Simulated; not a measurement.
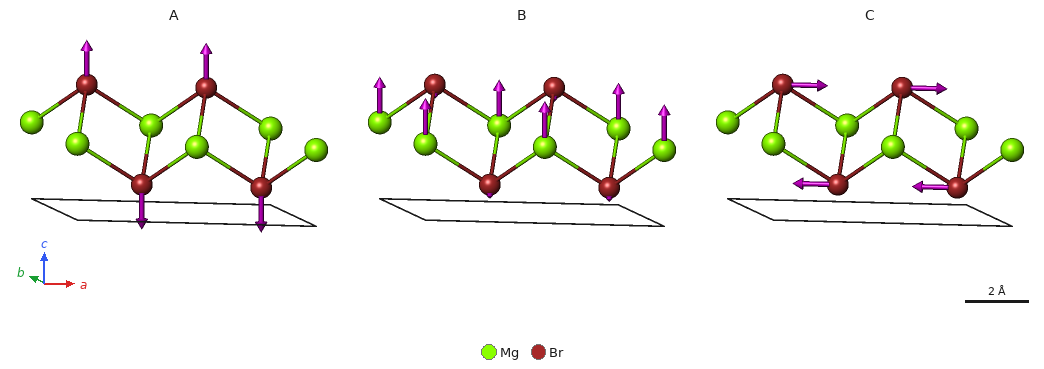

Three optical modes of a free-standing layer of MgBr2 (a generated structure) at the zone centre, in no order (one member of each degenerate set). Displacements are drawn as purple arrows; their common scale and sign are arbitrary. The picture is a ball-and-stick view of the 2 × 1 repeat of the cell, outlined in the plane, without the vacuum, seen slightly off an axis.

These are results of an electronic-structure code, DFT PBE, scalar-relativistic, plane waves, PAW, not measurements. Settings: plane-wave cutoff 420 eV; k-point mesh 6 × 6 × 1; occupations fixed; no spin polarisation.

Frequencies are those without the non-analytic (LO–TO) term.

Q: Order them from the lowest to the highest frequency (imaginary ones first).

A: C (86 cm⁻¹), A (139 cm⁻¹), B (323 cm⁻¹). C, E_g: The Mg atoms stay at rest; all motion is along a of the drawn cell; atoms of one kind move against one another, with no net shift of their sublattice. A, A₁g: The Mg atoms stay at rest; all motion is along c of the drawn cell; atoms of one kind move against one another, with no net shift of their sublattice. B, A₂u: The Mg sublattice moves against the Br sublattice, along c of the drawn cell; the kinetic energy is shared as Mg 87 %, Br 13 %.

Cost: the PBE phonon run behind this took 5.9 min of wall time on one thread of Arm Neoverse V1, with a peak memory of 0.91 GiB. Launch command: `dft run input.yaml --threads 1 --pin off --max-ram 2048MiB --backend cpu --events-out ev --progress --plain --runs-dir out`. The host was shared, so the time is rough. The program was a development build.
